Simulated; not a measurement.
# Run report: YbNi₂P₂, single-point calculation (part 1 of 2)

- system: YbNi₂P₂ (I4/mmm, 5 atoms in the cell)
- method: DFT PBE, scalar-relativistic, plane waves, PAW, spin-polarised

The structure was built on a prototype by a generator; it need not be a known phase. Figures and captions count atoms from 1; the log counts them from 0 in places.

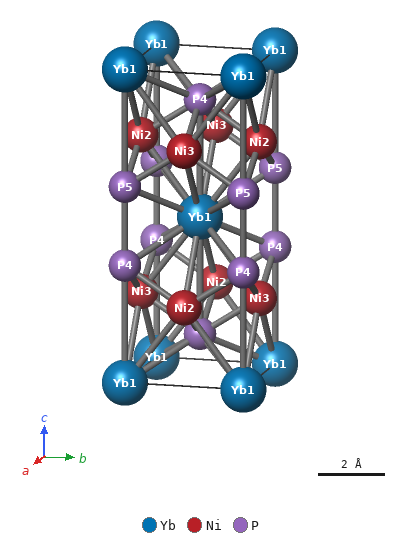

The structure (ball-and-stick view of the cell 2 times as large as that of the calculation, set on its symmetry axes, seen slightly off an axis; atoms are numbered from 1 in the order of the input). An atom can appear more than once, as a periodic image.

## Input
```yaml
crystal:
  lattice:
    - [-1.87631976, 1.87631976, 4.91372848]
    - [1.87631976, -1.87631976, 4.91372848]
    - [1.87631976, 1.87631976, -4.91372848]
  atoms:
    - { symbol: Yb, position: [0.0, 0.0, 0.0] }
    - { symbol: Ni, position: [0.75, 0.25, 0.5], spin: 0.8 }
    - { symbol: Ni, position: [0.25, 0.75, 0.5], spin: 0.8 }
    - { symbol: P, position: [0.374, 0.374, 0.0] }
    - { symbol: P, position: [0.626, 0.626, 0.0] }
basis:
  ecutwfc: 420
kpoints:
  mp_grid: { grid: [6, 6, 6] }
hamiltonian:
  xc: pbe
scf:
  occupations: { method: gaussian, width: 0.1 }
  lower_state_search: "off"
output:
  forces: true
  stress: true
  eigenvalues: true
  populations: true
  hubbard: { sites: [{ species: Yb, l: f }] }
magnetization:
  spin_polarized: true
```

Launch command:
```bash
dft run input.yaml --threads 8 --pin off --max-ram 14336MiB --backend cpu --events-out ev --progress --plain --runs-dir out
```

## What the program printed
```
basis.fft_grid_basis auto: the FFT boxes are laid along the combinations [[1, 0, 1], [0, 1, 1], [0, 0, 1]] of the cell's own vectors, 3.753, 3.753 and 5.584 Å long. The dense box has 27×27×40 points. Along the cell's own vectors, as sized, it would have 40×40×40, 2.19 times as many. Of the 16 symmetry operations that the crystal satisfies within crystal.symmetry.tolerance (time reversal apart; of a slab, those that keep its plane) the dense box along the cell's own vectors carries 16, and the one as laid loses 12 of those. basis.fft_grid_basis: typed keeps the cell's own vectors: state it where this run's energies or levels are differenced outside the engine with another run's, or held beside a run that keeps those vectors.
Yb: projections on atomic orbitals take those of the free atom [Kr 4d10] 4f14 5s2 5p6 5d0 6s2, of charge +0.00 (hamiltonian.pseudopotentials.projection_atoms); the dataset's partial waves leave at most 1.5e-4 of an orbital's norm unspanned inside its sphere
Engine: dft, aarch64-unknown-linux-gnu
Pseudopotentials: kind: paw
Pseudopotential: Yb, paw, valence charge 24, recommended cutoff 420 eV (normal), Yb.paw
Pseudopotential: Ni, paw, valence charge 18, recommended cutoff 420 eV (normal), Ni.paw
Pseudopotential: P, paw, valence charge 5, recommended cutoff 420 eV (normal), P.paw
Functional definition: PBE
  parameter kappa = 0.804
  parameter beta = 0.06672455060314922
  exchange = pbe_x(kappa = kappa, mu = beta*pi^2/3)
  correlation = pbe_c(beta = beta)
Crystal: 5 atoms, lattice volume = 69.197 Å³
Basis set: ecut = 420 eV, 1357 PW (Γ), FFT grids on a1+a3, a2+a3, a3, exchange–correlation on 54×54×80 points (8 copies of the dense FFT grid, shifted against one another)
Bands: 43, of which v1, the nominal top of the filled ones, is band 35 counted from 1 (34 counted from 0)
Symmetry: 16 space group operations
Space group: I4/mmm (ITA 139), of the structure as read, at distance tolerance 4.1e-5 Å
Magnetic group: BNS 139.531 (UNI 1191), of the structure as read, at distance tolerance 4.1e-5 Å
k-points: 30 of 216
Non-local potential: Yb, projectors of the file, l = 0: 3, l = 1: 2, l = 2: 2, l = 3: 3
Non-local potential: Ni, projectors of the file, l = 0: 3, l = 1: 2, l = 2: 3, l = 3: 1
Non-local potential: P, projectors of the file, l = 0: 2, l = 1: 2, l = 2: 2
PAW form: soft (Blöchl's): semilocal exchange-correlation on the pseudo side does not see the compensation charge
PAW one-centre angular grid: Yb, 590 points (default); XC on 64 Gauss nodes
PAW one-centre angular grid: Ni, 590 points (default); XC on 64 Gauss nodes
PAW one-centre angular grid: P, 110 points (default); XC on 64 Gauss nodes
Initial density: superposition of atomic densities (chi_scale 0.1, normalization cell)
Starting moments: Σ|m| = 1.6 μB on 2 of 5 sites
Initial wavefunctions: pseudopotential atomic-orbital guess
Functional: x = pbe(κ = 0.804, μ = 0.2195149727645171), c = pbe(β = 0.06672455060314922)
SCF iter   1: F=—  HF=-26994.518922 eV  |F-HF|=—  |Δ(HF+E_count)|=         —  Δρ=2.26e-1 (↑1.77e-1 ↓2.26e-1)  dr2=1.18e2  dr2_m=1.79e0  M=0.150 μB ∫|m|=0.263 μB  β_m=0.30  ethr=3.10e-3  ⟨swp⟩=6.2  Hψ=11216  notcnv=0
preconditioner: auto → Kerker (q_TF=auto, 2.734 Å⁻¹)  [metal: Δε(μ)=0.002 eV  Ē_g=9.439 eV  σ=0.100 eV  W_gap=0.01  n_scr=32 (ndim 8)  ℏωp=32.2 eV  f_vac=0.000  D(μ)=32.19/eV (n_scr^D=906)]
spin=Collinear: Kerker preconditioning applied to the charge; magnetization (m = ρ↑ − ρ↓) channel mixes plain (no charge-response kernel on spin).
SCF iter   2: F=—  HF=-27010.069891 eV  |F-HF|=—  |Δ(HF+E_count)|=    1.56e1  Δρ=1.38e-1 (↑1.38e-1 ↓1.21e-1)  dr2=3.27e1  dr2_m=1.39e-1  M=0.686 μB ∫|m|=0.773 μB  β_m=0.30  ethr=3.10e-3  ⟨swp⟩=4.1  Hψ=7533  notcnv=0  defer=92
SCF iter   3: F=—  HF=-26992.911651 eV  |F-HF|=—  |Δ(HF+E_count)|=    1.72e1  Δρ=6.73e-2 (↑6.37e-2 ↓6.73e-2)  dr2=7.61e0  dr2_m=4.48e-1  M=0.283 μB ∫|m|=0.390 μB  β_m=0.30  ethr=3.10e-3  ⟨swp⟩=3.9  Hψ=7073  notcnv=0  defer=136
SCF iter   4: F=—  HF=-26991.030535 eV  |F-HF|=—  |Δ(HF+E_count)|=    1.88e0  Δρ=4.90e-2 (↑4.90e-2 ↓4.60e-2)  dr2=3.95e0  dr2_m=2.56e-1  M=0.274 μB ∫|m|=0.353 μB  β_m=0.30  ethr=3.10e-3  ⟨swp⟩=3.0  Hψ=5104  notcnv=0  defer=146
SCF iter   5: F=—  HF=-26994.691711 eV  |F-HF|=—  |Δ(HF+E_count)|=    3.66e0  Δρ=2.19e-1 (↑2.04e-1 ↓2.19e-1)  dr2=1.25e2  dr2_m=3.40e-1  M=0.093 μB ∫|m|=0.185 μB  β_m=0.30  ethr=3.10e-3  ⟨swp⟩=5.0  Hψ=6411  notcnv=0  defer=146
SCF iter   6: F=—  HF=-26990.782187 eV  |F-HF|=—  |Δ(HF+E_count)|=    3.91e0  Δρ=4.39e-2 (↑4.39e-2 ↓3.27e-2)  dr2=3.91e0  dr2_m=4.96e-2  M=0.262 μB ∫|m|=0.307 μB  β_m=0.30  ethr=3.10e-3  ⟨swp⟩=3.7  Hψ=5577  notcnv=0  defer=91
SCF iter   7: F=—  HF=-26990.914029 eV  |F-HF|=—  |Δ(HF+E_count)|=   1.32e-1  Δρ=3.90e-2 (↑3.90e-2 ↓3.43e-2)  dr2=3.54e0  dr2_m=4.38e-2  M=0.224 μB ∫|m|=0.259 μB  β_m=0.30  ethr=3.10e-3  ⟨swp⟩=2.5  Hψ=4372  notcnv=0  defer=135
SCF iter   8: F=—  HF=-26990.767912 eV  |F-HF|=—  |Δ(HF+E_count)|=   1.46e-1  Δρ=3.18e-2 (↑3.18e-2 ↓2.81e-2)  dr2=2.44e0  dr2_m=3.37e-2  M=0.195 μB ∫|m|=0.226 μB  β_m=0.30  ethr=3.10e-3  ⟨swp⟩=1.2  Hψ=3074  notcnv=0  defer=135
Mixer restart at iter 8: flushing history
spin-set hold released at iteration 8 (site moments contracting): the magnetisation degrees of freedom join the quasi-Newton model from the next iteration; the mixer history was flushed
SCF iter   9: F=—  HF=-26991.131499 eV  |F-HF|=—  |Δ(HF+E_count)|=   3.64e-1  Δρ=8.84e-2 (↑7.70e-2 ↓8.84e-2)  dr2=1.81e1  dr2_m=6.80e-2  M=0.107 μB ∫|m|=0.147 μB  β_m=0.17  ethr=3.10e-3  ⟨swp⟩=3.6  Hψ=4861  notcnv=0  defer=135  recentre
SCF iter  10: F=—  HF=-26990.596292 eV  |F-HF|=—  |Δ(HF+E_count)|=   5.35e-1  Δρ=2.51e-2 (↑2.51e-2 ↓2.16e-2)  dr2=1.52e0  dr2_m=2.82e-2  M=0.171 μB ∫|m|=0.199 μB  β_m=0.02  ethr=3.10e-3  ⟨swp⟩=2.9  Hψ=4621  notcnv=0  defer=122
SCF iter  11: F=—  HF=-26990.505321 eV  |F-HF|=—  |Δ(HF+E_count)|=   9.10e-2  Δρ=1.85e-2 (↑1.85e-2 ↓1.60e-2)  dr2=8.04e-1  dr2_m=3.09e-2  M=0.160 μB ∫|m|=0.189 μB  β_m=0.05  ethr=2.17e-3  ⟨swp⟩=2.0  Hψ=3862  notcnv=0  defer=124
SCF iter  12: F=—  HF=-26990.445348 eV  |F-HF|=—  |Δ(HF+E_count)|=   6.00e-2  Δρ=8.24e-3 (↑8.24e-3 ↓3.65e-3)  dr2=6.07e-2  dr2_m=1.72e-2  M=0.106 μB ∫|m|=0.133 μB  β_m=0.56  ethr=1.15e-3  ⟨swp⟩=2.5  Hψ=3179  notcnv=0  defer=135
SCF iter  13: F=—  HF=-26990.520219 eV  |F-HF|=—  |Δ(HF+E_count)|=   7.49e-2  Δρ=1.76e-2 (↑1.57e-2 ↓1.76e-2)  dr2=7.38e-1  dr2_m=6.18e-3  M=0.072 μB ∫|m|=0.089 μB  β_m=0.56  ethr=8.67e-5  ⟨swp⟩=3.0  Hψ=5707  notcnv=0  defer=138
SCF iter  14: F=—  HF=-26990.428825 eV  |F-HF|=—  |Δ(HF+E_count)|=   9.14e-2  Δρ=3.63e-3 (↑2.99e-3 ↓3.63e-3)  dr2=3.96e-2  dr2_m=3.99e-4  M=0.019 μB ∫|m|=0.027 μB  β_m=0.62  ethr=8.67e-5  ⟨swp⟩=2.8  Hψ=4534  notcnv=0  defer=138
SCF iter  15: F=—  HF=-26990.433472 eV  |F-HF|=—  |Δ(HF+E_count)|=   4.65e-3  Δρ=6.69e-3 (↑6.30e-3 ↓6.69e-3)  dr2=1.24e-1  dr2_m=6.72e-5  M=0.007 μB ∫|m|=0.010 μB  β_m=0.81  ethr=5.65e-5  ⟨swp⟩=1.1  Hψ=3073  notcnv=0  defer=140  recentre
SCF iter  16: F=—  HF=-26990.432043 eV  |F-HF|=—  |Δ(HF+E_count)|=   1.43e-3  Δρ=6.25e-3 (↑5.65e-3 ↓6.25e-3)  dr2=1.03e-1  dr2_m=7.37e-5  M=-0.003 μB ∫|m|=0.006 μB  β_m=0.83  ethr=5.65e-5  ⟨swp⟩=1.1  Hψ=2459  notcnv=0  defer=140
SCF iter  17: F=—  HF=-26990.426130 eV  |F-HF|=—  |Δ(HF+E_count)|=   5.91e-3  Δρ=2.89e-3 (↑2.89e-3 ↓2.08e-3)  dr2=1.44e-2  dr2_m=1.64e-4  M=-0.006 μB ∫|m|=0.010 μB  β_m=0.91  ethr=5.65e-5  ⟨swp⟩=2.0  Hψ=3337  notcnv=0  defer=140
SCF iter  18: F=—  HF=-26990.426097 eV  |F-HF|=—  |Δ(HF+E_count)|=   3.26e-5  Δρ=1.17e-3 (↑1.17e-3 ↓1.01e-3)  dr2=2.99e-3  dr2_m=6.49e-6  M=-0.001 μB ∫|m|=0.002 μB  β_m=0.96  ethr=2.06e-5  ⟨swp⟩=1.3  Hψ=2687  notcnv=0  defer=140
SCF iter  19: F=—  HF=-26990.426077 eV  |F-HF|=—  |Δ(HF+E_count)|=   2.05e-5  Δρ=8.44e-4 (↑8.44e-4 ↓7.50e-4)  dr2=1.68e-3  dr2_m=1.76e-6  M=-0.000 μB ∫|m|=0.001 μB  β_m=0.59  ethr=4.27e-6  ⟨swp⟩=1.6  Hψ=2615  notcnv=0  defer=140
SCF iter  20: F=—  HF=-26990.425985 eV  |F-HF|=—  |Δ(HF+E_count)|=   9.13e-5  Δρ=2.80e-4 (↑2.46e-4 ↓2.80e-4)  dr2=1.94e-4  dr2_m=1.87e-7  M=0.000 μB ∫|m|=0.000 μB  β_m=0.47  ethr=2.40e-6  ⟨swp⟩=2.0  Hψ=3475  notcnv=0  defer=140
SCF iter  21: F=—  HF=-26990.425975 eV  |F-HF|=—  |Δ(HF+E_count)|=   1.05e-5  Δρ=8.38e-5 (↑7.29e-5 ↓8.38e-5)  dr2=1.81e-5  dr2_m=3.95e-8  M=0.000 μB ∫|m|=0.000 μB  β_m=0.46  ethr=2.78e-7  ⟨swp⟩=1.9  Hψ=3562  notcnv=0  defer=140
SCF iter  22: F=—  HF=-26990.425974 eV  |F-HF|=—  |Δ(HF+E_count)|=   7.62e-7  Δρ=1.25e-5 (↑1.25e-5 ↓9.29e-6)  dr2=3.23e-7  dr2_m=5.73e-9  M=0.000 μB ∫|m|=0.000 μB  β_m=0.73  ethr=2.58e-8  ⟨swp⟩=1.5  Hψ=2738  notcnv=0  defer=140
SCF iter  23: F=—  HF=-26990.425974 eV  |F-HF|=—  |Δ(HF+E_count)|=   1.44e-7  Δρ=1.33e-5 (↑1.33e-5 ↓1.15e-5)  dr2=4.55e-7  dr2_m=7.66e-10  M=0.000 μB ∫|m|=0.000 μB  β_m=0.73  ethr=4.61e-10  ⟨swp⟩=2.0  Hψ=4422  notcnv=0  defer=140
SCF iter  24: F=—  HF=-26990.425974 eV  |F-HF|=—  |Δ(HF+E_count)|=   6.61e-8  Δρ=8.10e-6 (↑8.10e-6 ↓6.99e-6)  dr2=1.52e-7  dr2_m=3.07e-10  M=-0.000 μB ∫|m|=0.000 μB  β_m=0.66  ethr=4.61e-10  ⟨swp⟩=2.0  Hψ=3531  notcnv=0  defer=140
SCF iter  25: F=-26990.425974 eV  HF=-26990.425974 eV  |F-HF|=5.90e-9  |Δ(HF+E_count)|=   1.00e-8  Δρ=8.80e-7 (↑8.80e-7 ↓7.06e-7)  dr2=2.02e-9  dr2_m=6.12e-11  M=-0.000 μB ∫|m|=0.000 μB  ethr=1.43e-10  ⟨swp⟩=11.3  Hψ=12161  notcnv=0
WARN: the starting moments were not kept: the SCF closed with an absolute magnetisation of 1.1e-5 μB, where they sum to 1.6 μB in size (2 sites). That is at most 0.1 of that sum. Measured as dr2_m measures the in/out step, that magnetisation stands 5.1e-11 eV from none, at or under the dr2_threshold of 1.0e-7 eV: it is no larger than a step whose dr2_m would equal this threshold. The system may hold no moment; this SCF shows only that its start led to no more than that. To try another start: raise the starting moments (crystal.atoms[].spin, magnetization.per_species, magnetization.initial_magnetization, or on a non-collinear deck that types none of these the spinor_matrix: blocks that start its atoms; where the total moment is fixed, keep their sum and leave initial_magnetization as it is; typed ones take the place of any that the run laid by itself, positive ones on a crystal's lanthanoids without a Hubbard term where scf.initial_density.shell_occupations: [] is typed) or, if the notice of its spin-set hold's release reads "site moments contracting" or "site moments show no strong build", lengthen the hold (scf.mixing.spin_hold: { on: { confirm: 4 } }). Each may lead to a state that holds a moment. A second SCF, from the converged charge density, with the starting moments and any scf.initial_density.shell_occupations laid on it anew, would have followed, and was not run: the deck does not ask for one (magnetization.retry_lost_moments is false, the default). To let it run, set magnetization.retry_lost_moments: true and run the deck again, where that key's refused combinations let it; where memory then withholds it, that run's warning says so.
SCF 1 converged in 25 iterations: F = -26990.425974 eV  dr2 = 2.02e-9
  greatest PAW one-centre occupation: 1.001 electrons in one spin orbital (limit 2), on the Ni atom at site 2 (counted from 0), in its partial waves of l = 1
```

Time and hardware: the PBE single point behind this (5 atoms in its input) needed 3.9 s of wall time on 8 threads of Arm Neoverse V2, with a peak memory of 0.57 GiB. The host was shared, so the time is rough. The program was a development build.
